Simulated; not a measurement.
System: Rh, space group Fd-3m (No. 227).

Structure:
```cif
data_structure
_symmetry_space_group_name_H-M 'P 1'
_symmetry_Int_Tables_number 1
_cell_length_a 3.8642
_cell_length_b 3.8642
_cell_length_c 3.8642
_cell_angle_alpha 60.000
_cell_angle_beta 60.000
_cell_angle_gamma 60.000
_cell_volume 40.80
loop_
_atom_site_label
_atom_site_type_symbol
_atom_site_fract_x
_atom_site_fract_y
_atom_site_fract_z
_atom_site_occupancy
Rh1 Rh 0.12500 0.12500 0.12500 1
Rh2 Rh 0.87500 0.87500 0.87500 1
```

How it was computed, with an electronic-structure code: plane-wave DFT, scalar-relativistic PAW made under PBE with cores redone for the functional, no dispersion; the given relaxed cell is scaled uniformly, energy at zero smearing counts from the unscaled cell, pressure at the given Fermi-Dirac smearing is positive in compression. Level: r2SCAN, no spin polarisation.

| setting | value |
| --- | --- |
| wave cutoff | 500 eV |
| smearing width | 0.1 eV |
| k mesh | 11×11×11 |

V(given) is 20.40 Å³/atom.

Predict the energy change per atom and pressure against V/V(given). The V/V(given) takes the values 0.88, 0.92, 0.96, 1.00, 1.04, 1.08, 1.12.

A third-order Birch–Murnaghan fit gives V0 = 20.33 Å³/atom, B0 = 145 GPa and B′ = 5.1. The energy change per atom is 162 meV at V/V(given) 0.88 and 112 meV at 1.12; the lowest computed point is at V/V(given) 1.00 (0 meV). The pressure falls from 25.09 GPa at V/V(given) 0.88 to −12.12 GPa at 1.12, and changes sign near 1.00.

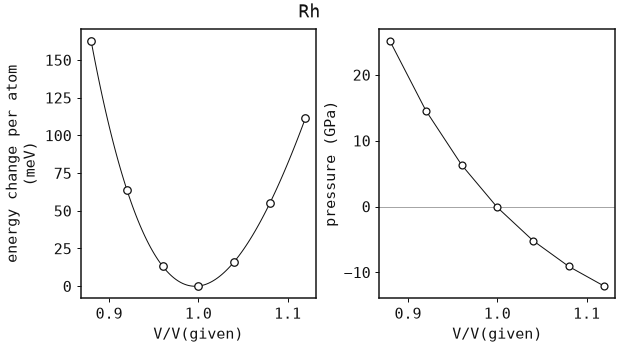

Run times: 7 timed runs behind this (r2SCAN equation of state; inputs of 2 atoms) needed 6 to 9.7 s of wall time each (median 8.5 s), on one thread of Intel Xeon Platinum 8259CL (Skylake/Cascade Lake). Launch command: `dft run input.yaml --threads 1 --pin off --max-ram 3584MiB --backend cpu --events-out ev --progress --plain --runs-dir out`. The hosts were shared, so the times are rough. The program was a development build.
